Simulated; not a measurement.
## Phonon calculation of NaHg

NaHg (4 atoms in the cell), computed with DFT PBE, scalar-relativistic, plane waves, PAW.

The structure was made by a generator, so it may or may not be a known phase. The run did not end well. Figures and captions count atoms from 1; the log counts them from 0 in places.

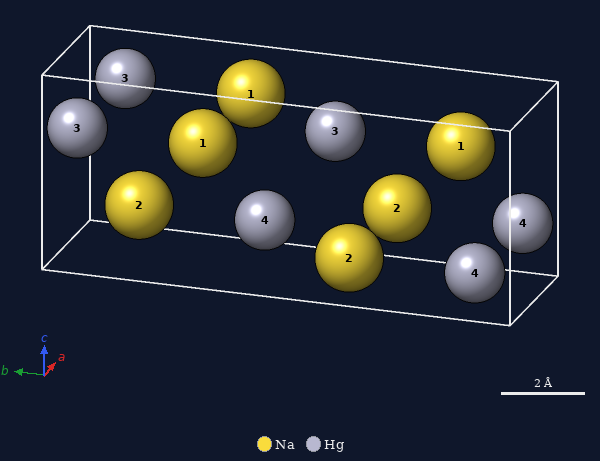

Fig. 1: The input geometry (spheres-only view of the cell 2 times as large as that of the calculation, set on its symmetry axes, seen at an oblique angle; atoms are numbered from 1 in the order of the input).

**Input file**
```yaml
crystal:
  lattice:
    - [1.8084660401, -6.0166222858, 0.0]
    - [1.8084660401, 6.0166222858, 0.0]
    - [0.0, 0.0, 5.0559002089]
  atoms:
    - { symbol: Na, position: [0.3436225698, 0.6563774302, 0.75] }
    - { symbol: Na, position: [0.6563774302, 0.3436225698, 0.25] }
    - { symbol: Hg, position: [0.0754612428, 0.9245387572, 0.75] }
    - { symbol: Hg, position: [0.9245387572, 0.0754612428, 0.25] }
basis:
  ecutwfc: 420
kpoints:
  mp_grid: { grid: [14, 14, 10] }
hamiltonian:
  xc: pbe
scf:
  occupations: { method: fermi_dirac, width: 0.15 }
output:
  eigenvalues: true
phonons:
  method: dfpt
  eigenvectors: true
  qmesh: [2, 2, 1]
  temperatures: { t_max: 1000, t_step: 100 }
  qpath:
    path:
      - [[0.0, 0.0, 0.0], [-0.5, 0.5, 0.0], [-0.27258683, 0.72741317, 0.0]]
      - [[0.27258683, 0.27258683, 0.0], [0.0, 0.0, 0.0], [0.0, 0.0, 0.5], [0.27258683, 0.27258683, 0.5]]
      - [[-0.27258683, 0.72741317, 0.5], [-0.5, 0.5, 0.5], [-0.5, 0.5, 0.0]]
      - [[0.0, 0.0, 0.0], [0.0, 0.5, 0.0], [0.0, 0.5, 0.5], [0.0, 0.0, 0.5], [-0.5, 0.5, 0.5]]
    npoints: 8
```

Machine: 1 thread of Arm Neoverse V2, 24 GiB of memory available, shared host.

Run as:
```bash
dft run input.yaml --threads 1 --pin off --max-ram 3072MiB --backend cpu --events-out ev --progress --plain --runs-dir out
```

**The program's output**
```
band count auto-derived: 36 (N_el = 58.0; filled up to band 29; 35 by the electrons, moments and atoms)
Engine: dft, aarch64-unknown-linux-gnu
Pseudopotentials: kind: paw
Pseudopotential: Na, paw, valence charge 9, recommended cutoff 420 eV (normal), Na.paw
Pseudopotential: Hg, paw, valence charge 20, recommended cutoff 420 eV (normal), Hg.paw
Functional definition: PBE
  parameter kappa = 0.804
  parameter beta = 0.06672455060314922
  exchange = pbe_x(kappa = kappa, mu = beta*pi^2/3)
  correlation = pbe_c(beta = beta)
Crystal: 4 atoms, lattice volume = 110.025 Å³
Basis set: ecut = 420 eV, 2155 PW (Γ), exchange–correlation on 90×90×72 points (8 copies of the dense FFT grid, shifted against one another)
Bands: 36, of which v1, the nominal top of the filled ones, is band 29 counted from 1 (28 counted from 0)
Symmetry: 8 space group operations
k-points: 342 of 1960
Non-local potential: Na, projectors of the file, l = 0: 3, l = 1: 2, l = 2: 1
Non-local potential: Hg, projectors of the file, l = 0: 3, l = 1: 2, l = 2: 2, l = 3: 1
PAW form: soft (Blöchl's): semilocal exchange-correlation on the pseudo side does not see the compensation charge
PAW one-centre angular grid: Na, 110 points (default); XC on 64 Gauss nodes
PAW one-centre angular grid: Hg, 590 points (default); XC on 64 Gauss nodes
Initial density: superposition of atomic densities (neutral atoms: chi_scale 0, normalization atom), corrected by the library's trained network
Initial wavefunctions: pseudopotential atomic-orbital guess
Functional: x = pbe(κ = 0.804, μ = 0.2195149727645171), c = pbe(β = 0.06672455060314922)
SCF iter   1: F=—  HF=-30600.790559 eV  |F-HF|=—  |Δ(HF+E_count)|=         —  Δρ=1.16e-3  dr2=6.64e-3  ethr=1.77e-3  ⟨swp⟩=6.4  Hψ=46769  notcnv=0  defer=33
preconditioner: auto → Kerker (q_TF=auto, 2.452 Å⁻¹)  [metal: Δε(μ)=0.007 eV  Ē_g=10.144 eV  σ=0.150 eV  W_gap=0.01  n_scr=30 (ndim 8)  ℏωp=18.1 eV  f_vac=0.007  D(μ)=1.61/eV (n_scr^D=8)]
SCF iter   2: F=—  HF=-30600.791194 eV  |F-HF|=—  |Δ(HF+E_count)|=   6.35e-4  Δρ=8.62e-4  dr2=4.44e-3  ethr=1.15e-5  ⟨swp⟩=2.2  Hψ=17779  notcnv=0  defer=23
SCF iter   3: F=—  HF=-30600.790381 eV  |F-HF|=—  |Δ(HF+E_count)|=   8.13e-4  Δρ=3.66e-4  dr2=9.07e-4  ethr=7.66e-6  ⟨swp⟩=1.6  Hψ=12505  notcnv=0  defer=23
SCF iter   4: F=—  HF=-30600.790171 eV  |F-HF|=—  |Δ(HF+E_count)|=   2.10e-4  Δρ=1.34e-4  dr2=3.03e-5  ethr=1.56e-6  ⟨swp⟩=2.2  Hψ=14660  notcnv=0  defer=23
SCF iter   5: F=—  HF=-30600.790175 eV  |F-HF|=—  |Δ(HF+E_count)|=   4.50e-6  Δρ=3.93e-5  dr2=2.78e-6  ethr=5.23e-8  ⟨swp⟩=2.2  Hψ=17229  notcnv=0  defer=23
SCF iter   6: F=—  HF=-30600.790206 eV  |F-HF|=—  |Δ(HF+E_count)|=   3.12e-5  Δρ=1.28e-5  dr2=2.49e-7  ethr=4.78e-9  ⟨swp⟩=2.9  Hψ=19414  notcnv=0  defer=23
SCF iter   7: F=—  HF=-30600.790207 eV  |F-HF|=—  |Δ(HF+E_count)|=   1.15e-7  Δρ=4.93e-6  dr2=3.88e-8  ethr=4.30e-10  ⟨swp⟩=2.0  Hψ=19075  notcnv=0  defer=23
SCF iter   8: F=—  HF=-30600.790207 eV  |F-HF|=—  |Δ(HF+E_count)|=   8.41e-9  Δρ=2.10e-6  dr2=6.31e-9  ethr=6.70e-11  ⟨swp⟩=2.0  Hψ=19531  notcnv=0  defer=23
SCF iter   9: F=—  HF=-30600.790207 eV  |F-HF|=—  |Δ(HF+E_count)|=  5.09e-11  Δρ=6.35e-7  dr2=9.41e-10  ethr=1.09e-11  ⟨swp⟩=2.0  Hψ=19519  notcnv=0  defer=23
SCF iter  10: F=—  HF=-30600.790207 eV  |F-HF|=—  |Δ(HF+E_count)|=  1.38e-10  Δρ=1.80e-7  dr2=4.58e-11  ethr=1.62e-12  ⟨swp⟩=2.6  Hψ=17798  notcnv=0  defer=23
SCF iter  11: F=-30600.790207 eV  HF=-30600.790207 eV  |F-HF|=0.00e0  |Δ(HF+E_count)|=  3.27e-11  Δρ=6.97e-8  dr2=5.98e-12  ethr=1.00e-12  ⟨swp⟩=6.0  Hψ=50551  notcnv=0
the search or the solves at the SCF's close seem to have found levels that the self-consistency loop had missed (the run counts 1). By its estimate they hold under 1e-12 electrons; where the run keeps them, the occupations were computed again with them
SCF 1 converged in 11 iterations: F = -30600.790207 eV  dr2 = 5.98e-12
  greatest PAW one-centre occupation: 1.000 electrons in one spin orbital (limit 2), on the Hg atom at site 3 (counted from 0), in its partial waves of l = 0
```

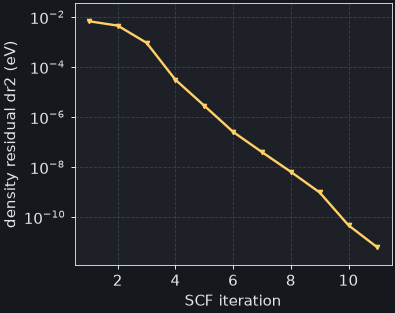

Fig. 2: Convergence of the self-consistent field: density residual dr2 against the SCF iteration. The run ended after 11 iterations.

```
phonons: the bands overlap, so this run is a metal and interpolates without the dipole-dipole term. If the crystal is really an insulator or semiconductor, its LO-TO splitting is missing
NSCF: frozen V_eff on 342 k-points
WARN: eigensolver did not converge (k=4): 1 band(s) unlocked after 20 sweeps at ethr=2.60e-12 eV (storage-precision floor; scheduled 1.00e-12 eV) (lowest unlocked band 35, counted from 0; max residual 5.88e-6 eV among the unlocked bands, 5.88e-6 eV over every band; other slots of this pass that fall short are told together in one closing line; warning suppressed until the next SCF loop or pass starts)
WARN: eigensolver did not converge in 9 slots of this pass, the one above among them; of largest residual over every band (k=242): 1 band(s) unlocked (lowest unlocked band 35, counted from 0; max residual 6.56e-5 eV among the unlocked bands, 6.56e-5 eV over every band); of lowest unlocked band (k=4): band 35
NSCF: frozen V_eff on 342 k-points
DFPT response loops at q = (0, 0, 0) (fractional): preconditioner auto → Kerker (q_TF=auto, 2.452 Å⁻¹) (partly filled bands, converged f_vac=0.019); β = 1.00, the filter's whole step (`scf.mixing.beta` (0.50) is not read by the response loops under this deck's `scf.mixing.preconditioner`; to damp them name `kerker` or `kerker_dos`, under which they read `scf.mixing.beta`, and type it under 1.00, their step now; both keys bind the ground state too); Broyden in place of MSR1
the response loops of the zone centre start from zero, take more passes and end by a threshold: the memory limit or budget leaves too little room for the subspace of the ground state's own states beside the solves, or none could be made (phonons.method)
```

**Outcome**

```csv
quantity,value
outcome,stopped at the time limit
space group (tolerance 0.01 Å),Cmcm (63)
wall time,21 min
peak memory,2.1 GiB
```

**Diagnosis**

The run was cut off by its time limit, so the output is incomplete. Results for this metal are sensitive to the k-point mesh. The program warns: the eigensolver left some states unconverged.
